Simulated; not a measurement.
## NaSbSe₂: geometry relaxation (part 1 of 2)

- system: NaSbSe₂ (R-3m, 4 atoms in the cell)
- method: DFT, PBE, plane waves, PAW, no spin polarisation

The structure was built on a prototype by a generator; it need not be a known phase. Figures and captions count atoms from 1; the log counts them from 0 in places.

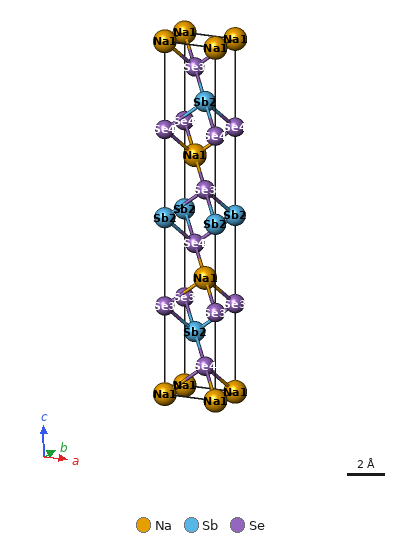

**Figure 1.** The input geometry (ball-and-stick view of the cell 3 times as large as that of the calculation, set on its symmetry axes, seen slightly off an axis; atoms are numbered from 1 in the order of the input).

Input:
```yaml
crystal:
  lattice:
    - [1.9895665512, 1.1486767839, 6.4978971464]
    - [-1.9895665512, 1.1486767839, 6.4978971464]
    - [0.0, -2.2973535679, 6.4978971464]
  atoms:
    - { symbol: Na, position: [1.0, 0.0, 0.0] }
    - { symbol: Sb, position: [0.5, 0.5, 0.5] }
    - { symbol: Se, position: [0.25, 0.25, 0.25] }
    - { symbol: Se, position: [0.75, 0.75, 0.75] }
kpoints:
  mp_grid: { grid: [8, 8, 8] }
hamiltonian:
  xc: pbe
scf:
  occupations: { method: fermi_dirac, width: 0.02 }
relax:
  f_tol: 0.005
  cell: {}
```

Hardware: 2 threads of an x86-64 CPU, shared host.

What the program printed:
```
basis.fft_grid_basis auto: the FFT boxes are laid along the combinations [[1, 0, -1], [0, 1, -1], [0, 0, 1]] of the cell's own vectors, 3.979, 3.979 and 6.892 Å long. The dense box has 27×27×48 points. Along the cell's own vectors, as sized, it would have 48×48×48, 3.16 times as many. Of the 12 symmetry operations that the crystal satisfies within crystal.symmetry.tolerance (time reversal apart; of a slab, those that keep its plane) the dense box along the cell's own vectors carries 12, and the one as laid loses 8 of those. basis.fft_grid_basis: typed keeps the cell's own vectors: state it where this run's energies or levels are differenced outside the engine with another run's, or held beside a run that keeps those vectors.
Engine: dft, x86_64-unknown-linux-gnu
Pseudopotentials: kind: paw
Pseudopotential: Na, paw, valence charge 9, recommended cutoff 420 eV (normal), Na.paw
Pseudopotential: Sb, paw, valence charge 15, recommended cutoff 420 eV (normal), Sb.paw
Pseudopotential: Se, paw, valence charge 16, recommended cutoff 420 eV (normal), Se.paw
Functional definition: PBE
  parameter kappa = 0.804
  parameter beta = 0.06672455060314922
  exchange = pbe_x(kappa = kappa, mu = beta*pi^2/3)
  correlation = pbe_c(beta = beta)
Crystal: 4 atoms, lattice volume = 89.101 Å³
Basis set: ecut = 420 eV, 1755 PW (Γ), FFT grids on a1−a3, a2−a3, a3, exchange–correlation on 54×54×96 points (8 copies of the dense FFT grid, shifted against one another)
Bands: 34, of which v1, the nominal top of the filled ones, is band 28 counted from 1 (27 counted from 0)
Symmetry: 12 space group operations
Space group: R-3m (ITA 166), of the structure as read, at distance tolerance 4.5e-5 Å
k-points: 65 of 512
Non-local potential: Na, projectors of the file, l = 0: 3, l = 1: 2, l = 2: 1
Non-local potential: Sb, projectors of the file, l = 0: 2, l = 1: 2, l = 2: 2, l = 3: 2
Non-local potential: Se, projectors of the file, l = 0: 2, l = 1: 2, l = 2: 3, l = 3: 1
PAW form: soft (Blöchl's): semilocal exchange-correlation on the pseudo side does not see the compensation charge
PAW one-centre angular grid: Na, 110 points (default); XC on 64 Gauss nodes
PAW one-centre angular grid: Sb, 590 points (default); XC on 64 Gauss nodes
PAW one-centre angular grid: Se, 590 points (default); XC on 64 Gauss nodes
Initial density: superposition of atomic densities (neutral atoms: chi_scale 0, normalization atom), corrected by the library's trained network
Initial wavefunctions: pseudopotential atomic-orbital guess
Functional: x = pbe(κ = 0.804, μ = 0.2195149727645171), c = pbe(β = 0.06672455060314922)
SCF iter   1: F=—  HF=-18911.205957 eV  |F-HF|=—  |Δ(HF+E_count)|=         —  Δρ=1.33e-3  dr2=4.68e-3  ethr=1.77e-3  ⟨swp⟩=7.8  Hψ=9629  notcnv=0
preconditioner: auto → Resta (q_TF=auto, 2.525 Å⁻¹)  ε∞=3.7  [insulator: Δε(μ)=0.683 eV  Ē_g=10.181 eV  σ=0.020 eV  W_gap=1.00  n_scr=28 (ndim 8)  ℏωp=16.7 eV  f_vac=0.008  D(μ)=0.00/eV (n_scr^D=0)  ε∞_Penn≈3.7]
SCF iter   2: F=—  HF=-18911.204002 eV  |F-HF|=—  |Δ(HF+E_count)|=   1.95e-3  Δρ=7.88e-4  dr2=7.81e-4  ethr=8.35e-6  ⟨swp⟩=3.0  Hψ=4847  notcnv=0  defer=114
SCF iter   3: F=—  HF=-18911.204033 eV  |F-HF|=—  |Δ(HF+E_count)|=   3.02e-5  Δρ=2.30e-4  dr2=7.29e-5  ethr=1.40e-6  ⟨swp⟩=3.0  Hψ=3932  notcnv=0  defer=114
SCF iter   4: F=—  HF=-18911.204007 eV  |F-HF|=—  |Δ(HF+E_count)|=   2.55e-5  Δρ=8.87e-5  dr2=1.08e-5  ethr=1.30e-7  ⟨swp⟩=2.0  Hψ=3849  notcnv=0  defer=114
SCF iter   5: F=—  HF=-18911.204010 eV  |F-HF|=—  |Δ(HF+E_count)|=   2.72e-6  Δρ=3.14e-5  dr2=1.04e-6  ethr=1.93e-8  ⟨swp⟩=2.0  Hψ=3199  notcnv=0  defer=114
SCF iter   6: F=—  HF=-18911.204010 eV  |F-HF|=—  |Δ(HF+E_count)|=   5.46e-7  Δρ=8.82e-6  dr2=1.06e-7  ethr=1.86e-9  ⟨swp⟩=2.0  Hψ=3849  notcnv=0  defer=114
SCF iter   7: F=-18911.204010 eV  HF=-18911.204010 eV  |F-HF|=4.58e-10  |Δ(HF+E_count)|=   3.47e-8  Δρ=3.50e-6  dr2=7.61e-9  ethr=1.79e-10  ⟨swp⟩=4.1  Hψ=7780  notcnv=0
SCF 1 converged in 7 iterations: F = -18911.204010 eV  dr2 = 7.61e-9
  greatest PAW one-centre occupation: 1.000 electrons in one spin orbital (limit 2), on the Se atom at site 3 (counted from 0), in its partial waves of l = 2
relax step   1: F+E_penalty+E_count = -18911.20401036 eV  Δ(F+E_penalty+E_count) = +0.000e0 eV  max|allowed force component| = 5.920e-2 eV/Å  Δτ_max = 0.0000 Å  P = +9.342 GPa  Ω = 89.101 Å³  (7 SCF iters, dr2 threshold 1.00e-7 eV, accepted)
Crystal: 4 atoms, lattice volume = 102.343 Å³
Basis set: ecut = 420 eV, 1973 PW (Γ), FFT grids on a1−a3, a2−a3, a3, exchange–correlation on 54×54×96 points (8 copies of the dense FFT grid, shifted against one another)
Initial density: handed on by an earlier stage of this run
Initial wavefunctions: those handed on with the density
iter 1 solved again at ethr=1.82e-4 eV; its pass at ethr=3.10e-3 eV (dr2=1.02e-1 eV) is discarded
SCF iter   1: F=—  HF=-18911.563214 eV  |F-HF|=—  |Δ(HF+E_count)|=         —  Δρ=5.10e-3  dr2=1.03e-1  ethr=1.82e-4  ⟨swp⟩=1.3  Hψ=13722  notcnv=0
preconditioner: auto → Resta (q_TF=auto, 2.467 Å⁻¹)  ε∞=3.7  [insulator: Δε(μ)=0.711 eV  Ē_g=9.546 eV  σ=0.020 eV  W_gap=1.00  n_scr=28 (ndim 8)  ℏωp=15.6 eV  f_vac=0.040  D(μ)=0.00/eV (n_scr^D=0)  ε∞_Penn≈3.7]
SCF iter   2: F=—  HF=-18911.539757 eV  |F-HF|=—  |Δ(HF+E_count)|=   2.35e-2  Δρ=2.63e-3  dr2=1.83e-2  ethr=1.82e-4  ⟨swp⟩=3.1  Hψ=3163  notcnv=0
SCF iter   3: F=—  HF=-18911.536205 eV  |F-HF|=—  |Δ(HF+E_count)|=   3.55e-3  Δρ=1.14e-3  dr2=2.07e-3  ethr=3.27e-5  ⟨swp⟩=3.2  Hψ=3757  notcnv=0
SCF iter   4: F=—  HF=-18911.536181 eV  |F-HF|=—  |Δ(HF+E_count)|=   2.35e-5  Δρ=4.19e-4  dr2=3.16e-4  ethr=3.70e-6  ⟨swp⟩=2.0  Hψ=4340  notcnv=0
SCF iter   5: F=—  HF=-18911.536030 eV  |F-HF|=—  |Δ(HF+E_count)|=   1.51e-4  Δρ=1.37e-4  dr2=2.40e-5  ethr=5.64e-7  ⟨swp⟩=2.0  Hψ=3965  notcnv=0
SCF iter   6: F=—  HF=-18911.536049 eV  |F-HF|=—  |Δ(HF+E_count)|=   1.92e-5  Δρ=4.95e-5  dr2=2.34e-6  ethr=4.29e-8  ⟨swp⟩=2.0  Hψ=3422  notcnv=0
SCF iter   7: F=-18911.536052 eV  HF=-18911.536052 eV  |F-HF|=8.27e-8  |Δ(HF+E_count)|=   2.96e-6  Δρ=1.60e-5  dr2=2.26e-7  ethr=7.14e-10  ⟨swp⟩=5.0  Hψ=9629  notcnv=0
SCF 2 converged in 7 iterations: F = -18911.536052 eV  dr2 = 2.26e-7
relax step   2: F+E_penalty+E_count = -18911.53605239 eV  Δ(F+E_penalty+E_count) = -3.320e-1 eV  max|allowed force component| = 6.115e-1 eV/Å  Δτ_max = 0.0106 Å  P = -0.030 GPa  Ω = 102.343 Å³  energy of the carried Pulay correction = -1.503e-3 eV  (7 SCF iters, dr2 threshold 4.00e-7 eV, accepted)
Crystal: 4 atoms, lattice volume = 104.934 Å³
Basis set: ecut = 420 eV, 2015 PW (Γ), FFT grids on a1−a3, a2−a3, a3, exchange–correlation on 54×54×96 points (8 copies of the dense FFT grid, shifted against one another)
iter 1 solved again at ethr=3.15e-5 eV; its pass at ethr=3.10e-3 eV (dr2=1.76e-2 eV) is discarded
SCF iter   1: F=—  HF=-18911.612323 eV  |F-HF|=—  |Δ(HF+E_count)|=         —  Δρ=5.69e-3  dr2=1.83e-2  ethr=3.15e-5  ⟨swp⟩=2.6  Hψ=13361  notcnv=0
preconditioner: auto → Resta (q_TF=auto, 2.457 Å⁻¹)  ε∞=3.6  [insulator: Δε(μ)=0.590 eV  Ē_g=9.500 eV  σ=0.020 eV  W_gap=1.00  n_scr=28 (ndim 8)  ℏωp=15.4 eV  f_vac=0.051  D(μ)=0.00/eV (n_scr^D=0)  ε∞_Penn≈3.6]
SCF iter   2: F=—  HF=-18911.607929 eV  |F-HF|=—  |Δ(HF+E_count)|=   4.39e-3  Δρ=2.86e-3  dr2=4.86e-3  ethr=3.15e-5  ⟨swp⟩=3.2  Hψ=3470  notcnv=0
SCF iter   3: F=—  HF=-18911.606966 eV  |F-HF|=—  |Δ(HF+E_count)|=   9.63e-4  Δρ=3.76e-4  dr2=1.35e-4  ethr=8.68e-6  ⟨swp⟩=3.0  Hψ=4516  notcnv=0
SCF iter   4: F=—  HF=-18911.606915 eV  |F-HF|=—  |Δ(HF+E_count)|=   5.05e-5  Δρ=1.48e-4  dr2=2.71e-5  ethr=2.41e-7  ⟨swp⟩=2.0  Hψ=3966  notcnv=0
SCF iter   5: F=—  HF=-18911.606903 eV  |F-HF|=—  |Δ(HF+E_count)|=   1.27e-5  Δρ=4.53e-5  dr2=2.82e-6  ethr=4.84e-8  ⟨swp⟩=2.0  Hψ=3976  notcnv=0
SCF iter   6: F=-18911.606902 eV  HF=-18911.606902 eV  |F-HF|=6.61e-8  |Δ(HF+E_count)|=   4.29e-7  Δρ=1.59e-5  dr2=2.49e-7  ethr=7.14e-10  ⟨swp⟩=5.5  Hψ=9752  notcnv=0
SCF 3 converged in 6 iterations: F = -18911.606902 eV  dr2 = 2.49e-7
relax step   3: F+E_penalty+E_count = -18911.60690224 eV  Δ(F+E_penalty+E_count) = -7.085e-2 eV  max|allowed force component| = 2.079e-2 eV/Å  Δτ_max = 0.1094 Å  P = +0.219 GPa  Ω = 104.934 Å³  energy of the carried Pulay correction = -1.773e-3 eV  (6 SCF iters, dr2 threshold 4.00e-7 eV, accepted)
Crystal: 4 atoms, lattice volume = 105.558 Å³
Basis set: ecut = 420 eV, 2021 PW (Γ), FFT grids on a1−a3, a2−a3, a3, exchange–correlation on 54×54×96 points (8 copies of the dense FFT grid, shifted against one another)
iter 1 solved again at ethr=2.08e-6 eV; its pass at ethr=3.10e-3 eV (dr2=1.16e-3 eV) is discarded
SCF iter   1: F=—  HF=-18911.617127 eV  |F-HF|=—  |Δ(HF+E_count)|=         —  Δρ=9.79e-4  dr2=1.19e-3  ethr=2.08e-6  ⟨swp⟩=3.0  Hψ=14695  notcnv=0
preconditioner: auto → Resta (q_TF=auto, 2.455 Å⁻¹)  ε∞=3.6  [insulator: Δε(μ)=0.645 eV  Ē_g=9.474 eV  σ=0.020 eV  W_gap=1.00  n_scr=28 (ndim 8)  ℏωp=15.3 eV  f_vac=0.057  D(μ)=0.00/eV (n_scr^D=0)  ε∞_Penn≈3.6]
SCF iter   2: F=—  HF=-18911.617015 eV  |F-HF|=—  |Δ(HF+E_count)|=   1.11e-4  Δρ=5.50e-4  dr2=3.90e-4  ethr=2.08e-6  ⟨swp⟩=1.0  Hψ=2212  notcnv=0
SCF iter   3: F=—  HF=-18911.616976 eV  |F-HF|=—  |Δ(HF+E_count)|=   3.94e-5  Δρ=1.10e-4  dr2=1.91e-5  ethr=6.96e-7  ⟨swp⟩=2.0  Hψ=2781  notcnv=0
SCF iter   4: F=—  HF=-18911.616985 eV  |F-HF|=—  |Δ(HF+E_count)|=   9.47e-6  Δρ=4.33e-5  dr2=2.99e-6  ethr=3.42e-8  ⟨swp⟩=2.0  Hψ=3965  notcnv=0
SCF iter   5: F=-18911.616986 eV  HF=-18911.616986 eV  |F-HF|=1.46e-7  |Δ(HF+E_count)|=   5.26e-7  Δρ=1.23e-5  dr2=2.48e-7  ethr=7.14e-10  ⟨swp⟩=3.9  Hψ=10662  notcnv=0
SCF 4 converged in 5 iterations: F = -18911.616986 eV  dr2 = 2.48e-7
relax step   4: F+E_penalty+E_count = -18911.61698585 eV  Δ(F+E_penalty+E_count) = -1.008e-2 eV  max|allowed force component| = 2.746e-2 eV/Å  Δτ_max = 0.0123 Å  P = +0.155 GPa  Ω = 105.558 Å³  energy of the carried Pulay correction = -1.837e-3 eV  (5 SCF iters, dr2 threshold 4.00e-7 eV, accepted)
Crystal: 4 atoms, lattice volume = 105.872 Å³
Basis set: ecut = 420 eV, 2027 PW (Γ), FFT grids on a1−a3, a2−a3, a3, exchange–correlation on 54×54×96 points (8 copies of the dense FFT grid, shifted against one another)
iter 1 solved again at ethr=2.56e-7 eV; its pass at ethr=3.10e-3 eV (dr2=1.44e-4 eV) is discarded
SCF iter   1: F=—  HF=-18911.617705 eV  |F-HF|=—  |Δ(HF+E_count)|=         —  Δρ=2.39e-4  dr2=1.74e-4  ethr=2.56e-7  ⟨swp⟩=3.0  Hψ=13293  notcnv=0
preconditioner: auto → Resta (q_TF=auto, 2.454 Å⁻¹)  ε∞=3.6  [insulator: Δε(μ)=0.667 eV  Ē_g=9.456 eV  σ=0.020 eV  W_gap=1.00  n_scr=28 (ndim 8)  ℏωp=15.3 eV  f_vac=0.061  D(μ)=0.00/eV (n_scr^D=0)  ε∞_Penn≈3.6]
SCF iter   2: F=—  HF=-18911.617645 eV  |F-HF|=—  |Δ(HF+E_count)|=   5.97e-5  Δρ=1.38e-4  dr2=4.02e-5  ethr=2.56e-7  ⟨swp⟩=2.0  Hψ=2452  notcnv=0
SCF iter   3: F=—  HF=-18911.617644 eV  |F-HF|=—  |Δ(HF+E_count)|=   1.79e-6  Δρ=4.99e-5  dr2=5.22e-6  ethr=7.17e-8  ⟨swp⟩=2.3  Hψ=3056  notcnv=0
SCF iter   4: F=—  HF=-18911.617644 eV  |F-HF|=—  |Δ(HF+E_count)|=   7.65e-7  Δρ=1.72e-5  dr2=5.04e-7  ethr=9.32e-9  ⟨swp⟩=2.0  Hψ=3965  notcnv=0
SCF iter   5: F=-18911.617644 eV  HF=-18911.617644 eV  |F-HF|=4.72e-8  |Δ(HF+E_count)|=   6.94e-8  Δρ=7.73e-6  dr2=5.82e-8  ethr=5.85e-10  ⟨swp⟩=5.0  Hψ=8563  notcnv=0
SCF 5 converged in 5 iterations: F = -18911.617644 eV  dr2 = 5.82e-8
relax step   5: F+E_penalty+E_count = -18911.61764429 eV  Δ(F+E_penalty+E_count) = -6.584e-4 eV  max|allowed force component| = 1.075e-3 eV/Å  Δτ_max = 0.0002 Å  P = +0.020 GPa  Ω = 105.872 Å³  energy of the carried Pulay correction = -1.869e-3 eV  (5 SCF iters, dr2 threshold 3.28e-7 eV, accepted)
Basis set: ecut = 420 eV, 2027 PW (Γ), FFT grids on a1−a3, a2−a3, a3, exchange–correlation on 60×60×108 points (8 copies of the dense FFT grid, shifted against one another)
Initial wavefunctions: pseudopotential atomic-orbital guess (no wavefunctions were taken with the density)
iter 1 solved again at ethr=2.51e-7 eV; its pass at ethr=3.10e-3 eV (dr2=1.40e-4 eV) is discarded
```

The PBE relaxation behind this (4 atoms in its input) took 33 s (wall time) on 2 threads (processor not recorded). The program was a development build.
